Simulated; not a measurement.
MgO: geometry relaxation (part 2 of 3)

MgO (16 atoms in the cell); DFT PBE, scalar-relativistic, plane waves, PAW, no spin polarisation; cutoff 420 eV, 1×1×14 k-mesh, Gaussian smearing of 0.05 eV. It belongs to a series of runs on one base structure; here: (4,4) tube.

Geometry of the input (Å; fractional positions):
```
15.5000  0.0000  0.0000
0.0000  15.8000  0.0000
0.0000  0.0000  3.3016
Mg 0.7269  0.5596  0.5000
Mg 0.6174  0.6995  0.0000
Mg 0.4392  0.7226  0.5000
Mg 0.2966  0.6152  1.0000
Mg 0.2731  0.4404  0.5000
Mg 0.3826  0.3005  1.0000
Mg 0.5608  0.2774  0.5000
Mg 0.7034  0.3848  1.0000
O  0.7034  0.6152  0.0000
O  0.5608  0.7226  0.5000
O  0.3826  0.6995  1.0000
O  0.2731  0.5596  0.5000
O  0.2966  0.3848  0.0000
O  0.4392  0.2774  0.5000
O  0.6174  0.3005  1.0000
O  0.7269  0.4404  0.5000
```

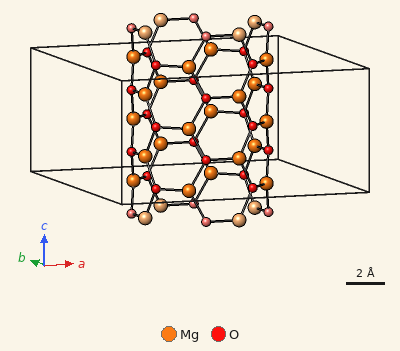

Figure 1. The geometry at step 6 of the log (ball-and-stick view of the 2 repeat of the cell, with the vacuum cut short, seen slightly off an axis; neighbours outside the cell are drawn fainter).

## Output, continued
```
relax step   5: F+E_penalty+E_count = -19945.16203379 eV  Δ(F+E_penalty+E_count) = +5.550e-4 eV  max|allowed force component| = 2.198e-3 eV/Å  Δτ_max = 0.0064 Å  P = -0.016 GPa  Ω = 817.468 Å³  energy of the carried Pulay correction = -6.561e-3 eV  fix = [a, b, alpha, beta, gamma]  reactions: a -0.018, b -0.016 GPa; gamma +0.000 GPa/rad  (8 SCF iters, dr2 threshold 2.40e-9 eV, accepted)
Initial wavefunctions: pseudopotential atomic-orbital guess (no wavefunctions were taken with the density)
iter 1 solved again at ethr=2.34e-7 eV; its pass at ethr=3.10e-3 eV (dr2=3.00e-4 eV) is discarded
SCF iter   1: F=—  HF=-19945.166698 eV  |F-HF|=—  |Δ(HF+E_count)|=         —  Δρ=7.14e-5  dr2=4.00e-6  ethr=2.34e-7  ⟨swp⟩=3.9  Hψ=4668  notcnv=0
preconditioner: auto → Resta (q_TF=auto, 2.003 Å⁻¹)  ε∞=1.9  [insulator: Δε(μ)=3.103 eV  Ē_g=10.816 eV  σ=0.050 eV  W_gap=1.00  n_scr=92 (ndim 8)  ℏωp=10.4 eV  f_vac=0.675  D(μ)=0.00/eV (n_scr^D=0)  ε∞_Penn≈1.9  vacuum switching on, ρ_ref=8.5e-3 e/Å³]
SCF iter   2: F=—  HF=-19945.168306 eV  |F-HF|=—  |Δ(HF+E_count)|=   1.61e-3  Δρ=3.54e-5  dr2=1.62e-6  ethr=3.13e-9  ⟨swp⟩=2.6  Hψ=1245  notcnv=0
SCF iter   3: F=—  HF=-19945.168960 eV  |F-HF|=—  |Δ(HF+E_count)|=   6.54e-4  Δρ=1.74e-5  dr2=2.60e-7  ethr=1.27e-9  ⟨swp⟩=2.2  Hψ=898  notcnv=0
SCF iter   4: F=—  HF=-19945.169234 eV  |F-HF|=—  |Δ(HF+E_count)|=   2.75e-4  Δρ=1.22e-6  dr2=6.08e-9  ethr=2.03e-10  ⟨swp⟩=2.4  Hψ=1034  notcnv=0
SCF iter   5: F=—  HF=-19945.169236 eV  |F-HF|=—  |Δ(HF+E_count)|=   1.23e-6  Δρ=5.52e-7  dr2=2.05e-9  ethr=4.75e-12  ⟨swp⟩=2.8  Hψ=1017  notcnv=0
SCF iter   6: F=—  HF=-19945.169236 eV  |F-HF|=—  |Δ(HF+E_count)|=   4.94e-8  Δρ=3.94e-7  dr2=1.15e-9  ethr=1.60e-12  ⟨swp⟩=2.0  Hψ=896  notcnv=0
SCF iter   7: F=—  HF=-19945.169236 eV  |F-HF|=—  |Δ(HF+E_count)|=   4.49e-9  Δρ=1.46e-7  dr2=1.69e-10  ethr=1.00e-12  ⟨swp⟩=2.0  Hψ=778  notcnv=0
SCF iter   8: F=-19945.169236 eV  HF=-19945.169236 eV  |F-HF|=5.82e-11  |Δ(HF+E_count)|=  9.53e-10  Δρ=3.46e-8  dr2=9.77e-12  ethr=1.00e-12  ⟨swp⟩=11.2  Hψ=3244  notcnv=0
SCF 6 converged in 8 iterations: F = -19945.169236 eV  dr2 = 9.77e-12
relax step   6: F+E_penalty+E_count = -19945.16923578 eV  Δ(F+E_penalty+E_count) = -7.202e-3 eV  max|allowed force component| = 2.400e-3 eV/Å  Δτ_max = 0.0000 Å  P = -0.001 GPa  Ω = 817.468 Å³  fix = [a, b, alpha, beta, gamma]  reactions: a -0.008, b -0.008 GPa; gamma +0.000 GPa/rad  stress off target by 1.13e-2 GPa on what of the cell is left free  SCF on the basis re-selected at this cell (its energy is not comparable with the rows above)  (8 SCF iters)
```

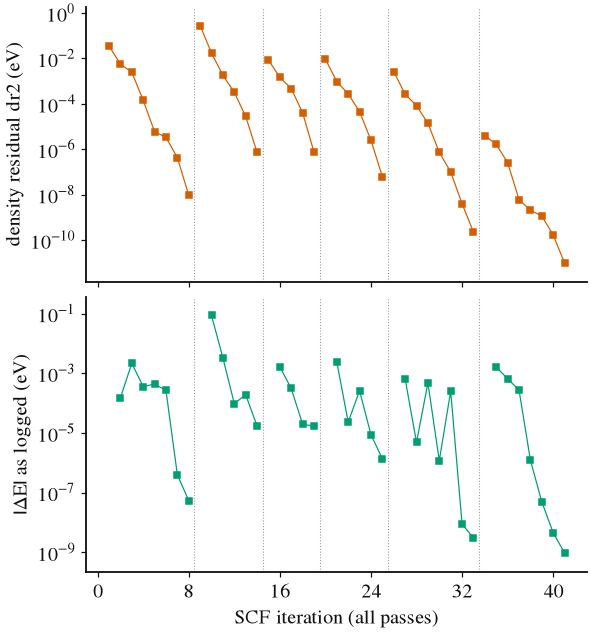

Figure 2. Convergence of the self-consistent field: density residual dr2 and size of the energy change against the SCF iteration. The dotted lines part the SCF passes of the relaxation: geometry steps, rejected trials and re-solves on a re-selected basis. The 6 passes take 5 to 8 iterations each, 41 in all.

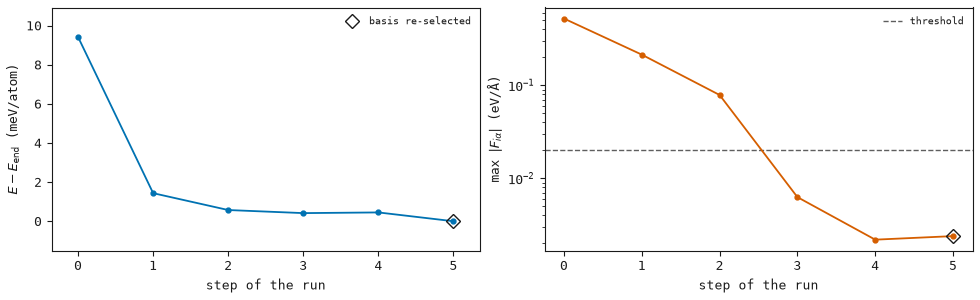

Figure 3. Progress of the relaxation, step by step (the first geometry is step 0 here and step 1 in the log).

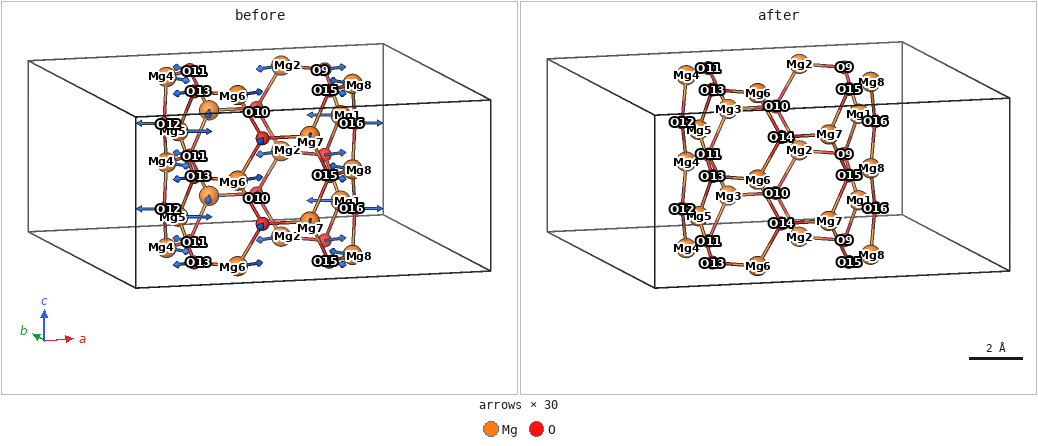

Figure 4. Before (left) and after (right) the relaxation, at one scale (ball-and-stick view of the 2 repeat of the cell, with the vacuum cut short, seen slightly off an axis). The blue arrows give the displacements (without the part carried along by the change of the cell), magnified 30 times. The largest moves relative to the cell, 0.045 Å, are those of Mg2, Mg3, Mg4, Mg6, Mg7 and Mg8. Largest moves by element: Mg 0.045 Å, O 0.036 Å. Along the periodic axis the drawn cell goes c 6.603 → 6.676 Å (+1.1 %). Distances before and after: Mg1–O16 1.884 → 1.914 Å. Among the angles that change: Mg6–O14–Mg7 117.4° → 115.0°. After 4 geometry steps the energy has fallen by 9.0 meV per atom. The largest force component goes from 0.52 to 0.0024 eV/Å. A last SCF at the same geometry on a re-selected plane-wave basis shifts the energy by −0.5 meV per atom. (Atoms are counted from 1 in the order of the input.)

```
basis re-selected at this cell: Δ(F+E_penalty+E_count) = -7.202e-3 eV, ΔP = +0.015 GPa vs the last step (what re-selecting the basis moved, of the pressure what is left beyond the Pulay correction that the steps carried, after the strain that the cell walked since its last selection, with what the two solves' SCF thresholds leave and, on support functions, any second-order correction that the steps lacked; it is no measure of the basis error at this ecutwfc). This SCF's stress stands 1.13e-2 GPa from its target on what of the cell is left free (relax.cell.stress_tol is 3.00e-2 GPa) and its largest allowed force component is 2.40e-3 eV/Å (relax.f_tol is 2.00e-2 eV/Å): within both
WARN: The output density's exchange-correlation potential varies sharply where the density is thin. Do not read a vacuum level from v_tot or v_xc, or from such a field of the output density. On a cell that repeats whose density bears no net charge and no dipole along the vacuum's axis use v_es (v_loc + v_h of the components); under efield.dipole_correction with no amplitude use v_es + v_field, which holds any external_charges[].barrier, or the levels of the report's work_function block, which leave it out; under a non-zero efield.amplitude the vacuum is tilted and has no level; on a cell that repeats and bears such a dipole with no correction it is tilted too, and efield.dipole_correction with no amplitude gives each side of its ramp a level where efield: is served; in a cell that repeats whose density bears a net charge (total_charge, or a fill off its count) it is curved and has none; of a slab under crystal.periodic whose density bears no net charge use v_es, which has a level on each side, short of where the two are joined; of another it falls or rises all the way out and has none; of a slab beside external_charges read slab_vacuum_level instead, which it has where they leave it neutral. The grid or the basis barely resolves most such structure, and the values can differ between equally converged runs; as a rule a tighter scf.convergence.dr2_threshold does not remove it. Where the density itself ripples (under the LDA too) a higher basis.ecutwfc lessens it. The files hold the spikes' plane waves up to the density's cutoff. Files: v_tot_of_output_density and the like, and their columns of v_z.tsv (output.write_potential); v_xc_of_output_density and the like, and their columns of v_comp_z.tsv (output.write_potential_components). Measured: with its Gaussian average of σ = 0.25 Å subtracted twice, the exchange-correlation potential is over 0.1 eV at 7834 of the grid points where the equally averaged density (valence and model cores) is under 1e-3 e/Å³, and 1.87 eV at the most among them, at an averaged density of 6.0e-4 e/Å³. The input density's (outcome.potential() and, of a run that writes arrays, v_tot and v_xc) is over 0.1 eV, so measured, at 7820 points of its own thin density, 1.88 eV at the most. See output.write_potential in the manual, Limitations
SCF converged after 8 iterations
Free energy (F): -19945.169236 eV
Harris-Foulkes:  -19945.169236 eV  (|F-HF|=5.82e-11)
Internal energy: -19945.169236 eV  (E = F + TS)
E sigma→0 (E₀):  -19945.169236 eV
Fermi energy:    -1.531858 eV
--- Per-component energies (eV) ---
  E_band       = -3709.544133
  E_kinetic    = 2018.030350
  E_local      = -50852.573524  (includes V_loc(G=0)·N_el)
  E_nonlocal   = 1145.336445
  E_hartree    = 22768.595924
  E_xc         = -828.935646
  E_vxc        = -1060.454875  (∫ρ·V_xc dr)
  E_paw        = -3598.408865  (= ΣΔE_a)
  E_vpaw       = -497.094133  (= ΣTr[D̂ρ^β])
  E_aug_tail   = 0.019619  (compensation charges beyond the density's cutoff)
  E_ewald      = 9402.766461
  E_smearing   = -0.000000  (= −TS)
  E_closure    = -0.000000  (closes the sum)
  Σ components = -19945.169236   (vs F -19945.169236, Δ=0.00e0)
--- Forces (eV/Å), atoms counted from 1 ---
  atom   1  Mg    -0.00143367     0.00202559     0.00000000
  atom   2  Mg    -0.00231642     0.00007668     0.00000000
  atom   3  Mg    -0.00206675    -0.00144346     0.00000000
  atom   4  Mg    -0.00010491    -0.00235361     0.00000000
  atom   5  Mg     0.00143367    -0.00202559     0.00000000
  atom   6  Mg     0.00231642    -0.00007668     0.00000000
  atom   7  Mg     0.00206675     0.00144346     0.00000000
  atom   8  Mg     0.00010491     0.00235361     0.00000000
  atom   9  O     -0.00011658    -0.00238821     0.00000000
  atom  10  O      0.00195040    -0.00180631     0.00000000
  atom  11  O      0.00239967    -0.00011819     0.00000000
  atom  12  O      0.00176929     0.00194828     0.00000000
  atom  13  O      0.00011658     0.00238821     0.00000000
  atom  14  O     -0.00195040     0.00180631     0.00000000
  atom  15  O     -0.00239967     0.00011819     0.00000000
  atom  16  O     -0.00176929    -0.00194828     0.00000000
  max |Σ_I F_I| component: 6.51e-19 eV/Å
--- Stress (GPa, compression-positive) ---
       -0.007782      -0.000004       0.000000
       -0.000004      -0.007513       0.000000
        0.000000       0.000000       0.011280
  P = ⅓ Tr σ = -0.0013 GPa (-0.013 kbar)
--- Band table (eV; the first three rows and the last of 8) ---
  k-point 0: bands = ["-75.2860", "-75.2857", "-75.2857", "-75.2849", "-75.2849", "-75.2841", "-75.2841", "-75.2838", "-42.1801", "-42.1793", "-42.1793", "-42.1774", "-42.1773", "-42.1752", "-42.1752", "-42.1744", "-42.0053", "-42.0006", "-42.0006", "-41.9894", "-41.9893", "-41.9781", "-41.9781", "-41.9735", "-41.9732", "-41.9719", "-41.9719", "-41.9687", "-41.9687", "-41.9655", "-41.9655", "-41.9642", "-18.5174", "-18.4509", "-18.4509", "-18.2884", "-18.2883", "-18.1225", "-18.1225", "-18.0528", "-5.3726", "-5.1712", "-5.1711", "-4.6433", "-4.6426", "-4.3542", "-4.2407", "-4.2406", "-3.8154", "-3.7729", "-3.7729", "-3.7190", "-3.7189", "-3.6696", "-3.6695", "-3.6206", "-3.6192", "-3.5642", "-3.5641", "-3.5199", "-3.4530", "-3.3068", "-3.3067", "-3.1778", "0.0205", "0.8119", "0.8241", "1.4757", "1.7601", "1.7663", "2.2187", "2.2419", "2.5637", "2.9817", "3.0441", "3.0818", "3.4685", "3.6099", "3.7854", "3.8320"]
  k-point 1: bands = ["-75.2859", "-75.2856", "-75.2856", "-75.2849", "-75.2849", "-75.2841", "-75.2841", "-75.2838", "-42.1800", "-42.1792", "-42.1792", "-42.1773", "-42.1772", "-42.1752", "-42.1752", "-42.1744", "-42.0049", "-42.0005", "-42.0004", "-41.9896", "-41.9896", "-41.9786", "-41.9786", "-41.9740", "-41.9738", "-41.9726", "-41.9726", "-41.9693", "-41.9693", "-41.9663", "-41.9663", "-41.9653", "-18.5020", "-18.4369", "-18.4369", "-18.2782", "-18.2780", "-18.1164", "-18.1164", "-18.0485", "-5.3384", "-5.1510", "-5.1509", "-4.6593", "-4.6586", "-4.3357", "-4.2451", "-4.2449", "-3.8993", "-3.8456", "-3.8455", "-3.7931", "-3.7929", "-3.7362", "-3.7361", "-3.6150", "-3.5758", "-3.5745", "-3.5458", "-3.5458", "-3.4572", "-3.2864", "-3.2862", "-3.1603", "0.1348", "0.9128", "0.9253", "1.5429", "1.8091", "1.8349", "2.2805", "2.3037", "2.6265", "3.0507", "3.0906", "3.1269", "3.5399", "3.6927", "3.8420", "3.8881"]
  k-point 2: bands = ["-75.2858", "-75.2855", "-75.2855", "-75.2848", "-75.2848", "-75.2841", "-75.2841", "-75.2838", "-42.1796", "-42.1789", "-42.1789", "-42.1771", "-42.1770", "-42.1752", "-42.1752", "-42.1744", "-42.0038", "-42.0000", "-42.0000", "-41.9906", "-41.9906", "-41.9801", "-41.9801", "-41.9761", "-41.9747", "-41.9745", "-41.9745", "-41.9709", "-41.9708", "-41.9683", "-41.9683", "-41.9683", "-18.4576", "-18.3969", "-18.3969", "-18.2493", "-18.2491", "-18.0996", "-18.0996", "-18.0371", "-5.2381", "-5.1004", "-5.1004", "-4.7256", "-4.7249", "-4.3196", "-4.3195", "-4.3055", "-4.1159", "-4.0200", "-4.0199", "-3.8928", "-3.8927", "-3.8282", "-3.8279", "-3.8274", "-3.5259", "-3.5259", "-3.5144", "-3.5132", "-3.4779", "-3.2433", "-3.2432", "-3.1251", "0.4457", "1.1944", "1.2079", "1.7385", "1.9548", "2.0318", "2.4626", "2.4857", "2.8135", "3.2241", "3.2541", "3.2562", "3.7470", "3.9266", "4.0119", "4.0563"]
```

Cost: a run of the PBE cell relaxation behind this (16 atoms in its input) took 31 s (wall time) on 4 threads of Intel Xeon 6975P-C (Granite Rapids), with a peak memory of 1.8 GiB. Command: `dft run input.yaml --threads 4 --pin off --max-ram 11264MiB --backend cpu --events-out ev --progress --plain --runs-dir out`. The host was shared with other jobs. The program was a development build.
